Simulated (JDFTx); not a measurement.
**Run report: CuO, geometry relaxation (part 2 of 2)**

The same run, continued: CuO (Pm-3m, 2 atoms in the cell); Kohn-Sham DFT of a periodic cell, AM05, SG15-PBE-1.2, no spin polarisation (JDFTx 1.7.0 (patched build)); cutoff 1360.57 eV, 5×5×5 k-mesh, fermi-dirac of 0.05 eV. The structure was built on a prototype by a generator; it need not be a known phase.

Geometry of the input (Å; fractional positions):
```
2.5526  0.0000  0.0000
0.0000  2.5526  0.0000
0.0000  0.0000  2.5526
Cu 0.0000  0.0000  0.0000
O  0.5000  0.5000  0.5000
```

**What the program printed, continued**
```
-------- Electronic minimization -----------
Will mix electronic density at each iteration.
	FillingsUpdate:  mu: +0.593314694  nElectrons: 25.000000
	FillingsUpdate:  mu: +0.520788389  nElectrons: 25.000000
SCF: Cycle:  0   F: -198.035098963310531   dF: +7.029e-02   |Residual|: 3.887e-01   |deigs|: 2.307e-03
	FillingsUpdate:  mu: +0.580692732  nElectrons: 25.000000
SCF: Cycle:  1   F: -198.050151072885569   dF: -1.505e-02   |Residual|: 2.536e-01   |deigs|: 9.607e-02
	FillingsUpdate:  mu: +0.564311483  nElectrons: 25.000000
SCF: Cycle:  2   F: -198.140447546864181   dF: -9.030e-02   |Residual|: 6.823e-02   |deigs|: 4.135e-02
	FillingsUpdate:  mu: +0.563695920  nElectrons: 25.000000
SCF: Cycle:  3   F: -198.146144546105944   dF: -5.697e-03   |Residual|: 2.072e-02   |deigs|: 7.699e-03
	FillingsUpdate:  mu: +0.562250474  nElectrons: 25.000000
SCF: Cycle:  4   F: -198.146193857123052   dF: -4.931e-05   |Residual|: 1.358e-02   |deigs|: 3.392e-03
	FillingsUpdate:  mu: +0.562503583  nElectrons: 25.000000
SCF: Cycle:  5   F: -198.146516569776196   dF: -3.227e-04   |Residual|: 1.154e-03   |deigs|: 1.607e-03
	FillingsUpdate:  mu: +0.562446247  nElectrons: 25.000000
SCF: Cycle:  6   F: -198.146518655202300   dF: -2.085e-06   |Residual|: 1.597e-04   |deigs|: 1.733e-04
	FillingsUpdate:  mu: +0.562446598  nElectrons: 25.000000
SCF: Cycle:  7   F: -198.146518740332539   dF: -8.513e-08   |Residual|: 9.272e-05   |deigs|: 6.983e-06
	FillingsUpdate:  mu: +0.562432601  nElectrons: 25.000000
SCF: Cycle:  8   F: -198.146518720864719   dF: +1.947e-08   |Residual|: 1.748e-04   |deigs|: 2.359e-05
	FillingsUpdate:  mu: +0.562442207  nElectrons: 25.000000
SCF: Cycle:  9   F: -198.146518763433363   dF: -4.257e-08   |Residual|: 1.981e-05   |deigs|: 2.343e-05
	FillingsUpdate:  mu: +0.562443440  nElectrons: 25.000000
SCF: Cycle: 10   F: -198.146518763322149   dF: +1.112e-10   |Residual|: 3.944e-05   |deigs|: 2.165e-06
	FillingsUpdate:  mu: +0.562440746  nElectrons: 25.000000
SCF: Cycle: 11   F: -198.146518764300225   dF: -9.781e-10   |Residual|: 1.376e-05   |deigs|: 4.143e-06
	FillingsUpdate:  mu: +0.562440906  nElectrons: 25.000000
SCF: Cycle: 12   F: -198.146518764372132   dF: -7.191e-11   |Residual|: 9.759e-06   |deigs|: 3.262e-07
SCF: Converged (|Delta E|<1.000000e-09 for 2 iters).

Setting wave functions to eigenvectors of Hamiltonian
# Lattice vectors:
R =
[      4.89032            0            0  ]
[            0      4.89032            0  ]
[            0            0      4.89032  ]
unit cell volume = 116.953

# Strain tensor in Cartesian coordinates:
[     0.013828            0            0  ]
[            0     0.013828            0  ]
[            0            0     0.013828  ]

# Stress tensor in Cartesian coordinates [Eh/a0^3]:
[ -2.67009e-05            0            0  ]
[            0 -2.67009e-05            0  ]
[            0            0 -2.67009e-05  ]

# Ionic positions in cartesian coordinates:
ion Cu   0.000000000025346   0.000000000025346   0.000000000025346 1
ion O   2.445161352681357   2.445161352681357   2.445161352681357 1

# Forces in Cartesian coordinates:
force Cu   0.000000000000000   0.000000000000000   0.000000000000000 1
force O  -0.000000000000000   0.000000000000000  -0.000000000000000 1

# Energy components:
   Eewald =     -133.8611559415134593
       EH =       58.1239448409361685
     Eloc =     -133.8065720041334998
      Enl =      -62.4877682616893395
      Exc =      -20.5152938909138420
       KE =       94.4017638340415175
-------------------------------------
     Etot =     -198.1450814232724724
       TS =        0.0014373410996531
-------------------------------------
        F =     -198.1465187643721322

LatticeMinimize: Iter:   2  F: -198.146518764372132  |grad|_K:  1.121e-03  alpha:  1.000e+00  linmin: -1.000e+00

-------- Electronic minimization -----------
Will mix electronic density at each iteration.
	FillingsUpdate:  mu: +0.562440906  nElectrons: 25.000000
	FillingsUpdate:  mu: +0.555205236  nElectrons: 25.000000
SCF: Cycle:  0   F: -198.145355691649030   dF: +7.924e-04   |Residual|: 3.804e-02   |deigs|: 2.115e-05
	FillingsUpdate:  mu: +0.560639932  nElectrons: 25.000000
SCF: Cycle:  1   F: -198.144622181366657   dF: +7.335e-04   |Residual|: 3.391e-02   |deigs|: 9.672e-03
	FillingsUpdate:  mu: +0.559695466  nElectrons: 25.000000
SCF: Cycle:  2   F: -198.146404193716762   dF: -1.782e-03   |Residual|: 9.055e-03   |deigs|: 4.761e-03
	FillingsUpdate:  mu: +0.559663001  nElectrons: 25.000000
SCF: Cycle:  3   F: -198.146524013172126   dF: -1.198e-04   |Residual|: 1.690e-03   |deigs|: 9.206e-04
	FillingsUpdate:  mu: +0.559596640  nElectrons: 25.000000
SCF: Cycle:  4   F: -198.146524556689087   dF: -5.435e-07   |Residual|: 3.240e-04   |deigs|: 8.043e-05
	FillingsUpdate:  mu: +0.559583233  nElectrons: 25.000000
SCF: Cycle:  5   F: -198.146524639220559   dF: -8.253e-08   |Residual|: 1.559e-04   |deigs|: 1.358e-05
	FillingsUpdate:  mu: +0.559560720  nElectrons: 25.000000
SCF: Cycle:  6   F: -198.146524649592209   dF: -1.037e-08   |Residual|: 5.737e-05   |deigs|: 3.331e-05
	FillingsUpdate:  mu: +0.559565872  nElectrons: 25.000000
SCF: Cycle:  7   F: -198.146524656930382   dF: -7.338e-09   |Residual|: 1.677e-05   |deigs|: 9.675e-06
	FillingsUpdate:  mu: +0.559565501  nElectrons: 25.000000
SCF: Cycle:  8   F: -198.146524657484747   dF: -5.544e-10   |Residual|: 1.051e-05   |deigs|: 1.198e-06
	FillingsUpdate:  mu: +0.559564328  nElectrons: 25.000000
SCF: Cycle:  9   F: -198.146524657603891   dF: -1.191e-10   |Residual|: 2.418e-06   |deigs|: 1.765e-06
SCF: Converged (|Delta E|<1.000000e-09 for 2 iters).

Setting wave functions to eigenvectors of Hamiltonian
# Lattice vectors:
R =
[      4.89595            0            0  ]
[            0      4.89595            0  ]
[            0            0      4.89595  ]
unit cell volume = 117.358

# Strain tensor in Cartesian coordinates:
[    0.0149954            0            0  ]
[            0    0.0149954            0  ]
[            0            0    0.0149954  ]

# Stress tensor in Cartesian coordinates [Eh/a0^3]:
[ -2.78081e-06            0            0  ]
[            0 -2.78081e-06            0  ]
[            0            0 -2.78081e-06  ]

# Ionic positions in cartesian coordinates:
ion Cu   0.000000000025375   0.000000000025375   0.000000000025375 1
ion O   2.447976735843013   2.447976735843013   2.447976735843013 1

# Forces in Cartesian coordinates:
force Cu  -0.000000000000000  -0.000000000000000  -0.000000000000000 1
force O  -0.000000000000000  -0.000000000000000  -0.000000000000000 1

# Energy components:
   Eewald =     -133.7072041335077870
       EH =       58.2171179850499811
     Eloc =     -134.0505467989976012
      Enl =      -62.4871898141888451
      Exc =      -20.5131294982011738
       KE =       94.3958674529091581
-------------------------------------
     Etot =     -198.1450848069362678
       TS =        0.0014398506676173
-------------------------------------
        F =     -198.1465246576038908

LatticeMinimize: Iter:   3  F: -198.146524657603891  |grad|_K:  1.172e-04  alpha:  1.000e+00  linmin: -1.000e+00

-------- Electronic minimization -----------
Will mix electronic density at each iteration.
	FillingsUpdate:  mu: +0.559564328  nElectrons: 25.000000
	FillingsUpdate:  mu: +0.558816093  nElectrons: 25.000000
SCF: Cycle:  0   F: -198.146512880516980   dF: +7.848e-06   |Residual|: 3.886e-03   |deigs|: 2.209e-07
	FillingsUpdate:  mu: +0.559358854  nElectrons: 25.000000
SCF: Cycle:  1   F: -198.146505440376671   dF: +7.440e-06   |Residual|: 3.416e-03   |deigs|: 9.709e-04
	FillingsUpdate:  mu: +0.559279100  nElectrons: 25.000000
[... 3 further cycles ...]
SCF: Cycle:  5   F: -198.146524728793310   dF: -9.070e-10   |Residual|: 7.794e-06   |deigs|: 7.672e-07
	FillingsUpdate:  mu: +0.559268669  nElectrons: 25.000000
SCF: Cycle:  6   F: -198.146524728963072   dF: -1.698e-10   |Residual|: 2.435e-06   |deigs|: 1.160e-06
SCF: Converged (|Delta E|<1.000000e-09 for 2 iters).

Setting wave functions to eigenvectors of Hamiltonian
# Lattice vectors:
R =
[      4.89653            0            0  ]
[            0      4.89653            0  ]
[            0            0      4.89653  ]
unit cell volume = 117.4

# Strain tensor in Cartesian coordinates:
[    0.0151158            0            0  ]
[            0    0.0151158            0  ]
[            0            0    0.0151158  ]

# Stress tensor in Cartesian coordinates [Eh/a0^3]:
[ -7.43067e-07            0            0  ]
[            0 -7.43067e-07            0  ]
[            0            0 -7.43067e-07  ]

# Ionic positions in cartesian coordinates:
ion Cu   0.000000000025378   0.000000000025378   0.000000000025378 1
ion O   2.448267141876139   2.448267141876139   2.448267141876139 1

# Forces in Cartesian coordinates:
force Cu   0.000000000000000   0.000000000000000  -0.000000000000000 1
force O   0.000000000000000  -0.000000000000000   0.000000000000000 1

# Energy components:
   Eewald =     -133.6913441899230861
       EH =       58.2266598848378791
     Eloc =     -134.0756258822713107
      Enl =      -62.4870856238744707
      Exc =      -20.5129012069513728
       KE =       94.3952123951750508
-------------------------------------
     Etot =     -198.1450846230072784
       TS =        0.0014401059557930
-------------------------------------
        F =     -198.1465247289630724

LatticeMinimize: Iter:   4  F: -198.146524728963072  |grad|_K:  3.132e-05  alpha:  1.000e+00  linmin: -1.000e+00

-------- Electronic minimization -----------
Will mix electronic density at each iteration.
	FillingsUpdate:  mu: +0.559268669  nElectrons: 25.000000
	FillingsUpdate:  mu: +0.559040268  nElectrons: 25.000000
SCF: Cycle:  0   F: -198.146523604214480   dF: +7.552e-07   |Residual|: 1.192e-03   |deigs|: 1.353e-07
	FillingsUpdate:  mu: +0.559206041  nElectrons: 25.000000
SCF: Cycle:  1   F: -198.146522875671678   dF: +7.285e-07   |Residual|: 1.058e-03   |deigs|: 2.988e-04
	FillingsUpdate:  mu: +0.559181668  nElectrons: 25.000000
[... 2 further cycles ...]
SCF: Cycle:  4   F: -198.146524730775582   dF: -8.878e-10   |Residual|: 8.912e-06   |deigs|: 2.048e-06
	FillingsUpdate:  mu: +0.559178196  nElectrons: 25.000000
SCF: Cycle:  5   F: -198.146524730907231   dF: -1.316e-10   |Residual|: 4.064e-06   |deigs|: 4.456e-07
SCF: Converged (|Delta E|<1.000000e-09 for 2 iters).

Setting wave functions to eigenvectors of Hamiltonian
# Lattice vectors:
R =
[      4.89671            0            0  ]
[            0      4.89671            0  ]
[            0            0      4.89671  ]
unit cell volume = 117.412

# Strain tensor in Cartesian coordinates:
[    0.0151524            0            0  ]
[            0    0.0151524            0  ]
[            0            0    0.0151524  ]

# Stress tensor in Cartesian coordinates [Eh/a0^3]:
[  1.73471e-07            0            0  ]
[            0  1.73471e-07            0  ]
[            0            0  1.73471e-07  ]

# Ionic positions in cartesian coordinates:
ion Cu   0.000000000025379   0.000000000025379   0.000000000025379 1
ion O   2.448355484833458   2.448355484833458   2.448355484833458 1

# Forces in Cartesian coordinates:
force Cu  -0.000000000000000  -0.000000000000000   0.000000000000000 1
force O  -0.000000000000000  -0.000000000000000  -0.000000000000000 1

# Energy components:
   Eewald =     -133.6865202626824498
       EH =       58.2295960246008875
     Eloc =     -134.0832903146456658
      Enl =      -62.4870736712083712
      Exc =      -20.5128352283635742
       KE =       94.3950389068474180
-------------------------------------
     Etot =     -198.1450845454517946
       TS =        0.0014401854554398
-------------------------------------
        F =     -198.1465247309072311

LatticeMinimize: Iter:   5  F: -198.146524730907231  |grad|_K:  7.314e-06  alpha:  1.000e+00  linmin:  1.000e+00
LatticeMinimize: Converged (|Delta F|<1.000000e-06 for 2 iters).

Dumping 'run.eigStats' ...
	eMin: -3.575045 at state 0 ( [ +0.000000 +0.000000 +0.000000 ] spin 0 )
	HOMO: +0.558970 at state 4 ( [ +0.000000 +0.200000 +0.400000 ] spin 0 )
	mu  : +0.559178
	LUMO: +0.559721 at state 9 ( [ +0.400000 +0.400000 +0.400000 ] spin 0 )
	eMax: +1.494922 at state 4 ( [ +0.000000 +0.200000 +0.400000 ] spin 0 )
	HOMO-LUMO gap: +0.000751
	Optical gap  : +0.034416 at state 9 ( [ +0.400000 +0.400000 +0.400000 ] spin 0 )
Done!
```

**Trajectory as extended XYZ (Å, eV, eV/Å), 6 frames, from step=0 to step=5**
```
2
Lattice="2.5525 0.0000 0.0000 0.0000 2.5525 0.0000 0.0000 0.0000 2.5525" Properties=species:S:1:pos:R:3:forces:R:3 step=0 energy=-5391.81889
Cu    0.0000    0.0000    0.0000    0.0000   0.0000   0.0000
O     1.2763    1.2763    1.2763    0.0000   0.0000   0.0000
2
Lattice="2.5567 0.0000 0.0000 0.0000 2.5567 0.0000 0.0000 0.0000 2.5567" Properties=species:S:1:pos:R:3:forces:R:3 step=1 energy=-5391.82361
Cu    0.0000    0.0000    0.0000    0.0000   0.0000   0.0000
O     1.2783    1.2783    1.2783    0.0000   0.0000   0.0000
2
Lattice="2.5878 0.0000 0.0000 0.0000 2.5878 0.0000 0.0000 0.0000 2.5878" Properties=species:S:1:pos:R:3:forces:R:3 step=2 energy=-5391.84146
Cu    0.0000    0.0000    0.0000    0.0000   0.0000   0.0000
O     1.2939    1.2939    1.2939    0.0000   0.0000   0.0000
2
Lattice="2.5908 0.0000 0.0000 0.0000 2.5908 0.0000 0.0000 0.0000 2.5908" Properties=species:S:1:pos:R:3:forces:R:3 step=3 energy=-5391.84162
Cu    0.0000    0.0000    0.0000    0.0000   0.0000   0.0000
O     1.2954    1.2954    1.2954    0.0000   0.0000   0.0000
2
Lattice="2.5911 0.0000 0.0000 0.0000 2.5911 0.0000 0.0000 0.0000 2.5911" Properties=species:S:1:pos:R:3:forces:R:3 step=4 energy=-5391.84162
Cu    0.0000    0.0000    0.0000    0.0000   0.0000   0.0000
O     1.2956    1.2956    1.2956    0.0000   0.0000   0.0000
2
Lattice="2.5912 0.0000 0.0000 0.0000 2.5912 0.0000 0.0000 0.0000 2.5912" Properties=species:S:1:pos:R:3:forces:R:3 step=5 energy=-5391.84162
Cu    0.0000    0.0000    0.0000    0.0000   0.0000   0.0000
O     1.2956    1.2956    1.2956    0.0000   0.0000   0.0000
```

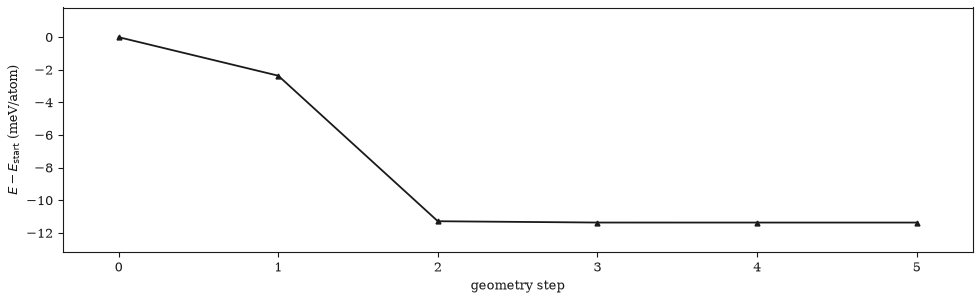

Progress of the relaxation, step by step (steps are counted from 0).

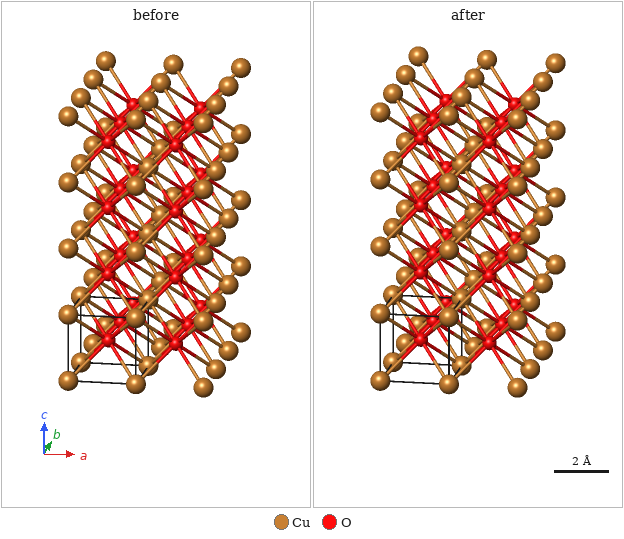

Before (left) and after (right) the relaxation, at one scale (ball-and-stick view of the cell of the calculation, repeated 2 × 3 × 4, seen slightly off an axis). The energy falls by 11.4 meV per atom in 5 geometry steps. All forces vanish by symmetry, so only the cell relaxes. The atoms keep their places relative to the cell (all moves are under 0.005 Å). Cell: a = b = c 2.553 → 2.591 Å (+1.5 %). Volume +4.6 %. Among the contacts that change: Cu1–O2 2.211 → 2.244 Å. The space group stays Pm-3m (No. 221). (Atoms are counted from 1 in the order of the input.)

Hardware: one thread of Intel Xeon 6975P-C (Granite Rapids). The command was `jdftx -c 1 -i CuO.in -o CuO.out`.
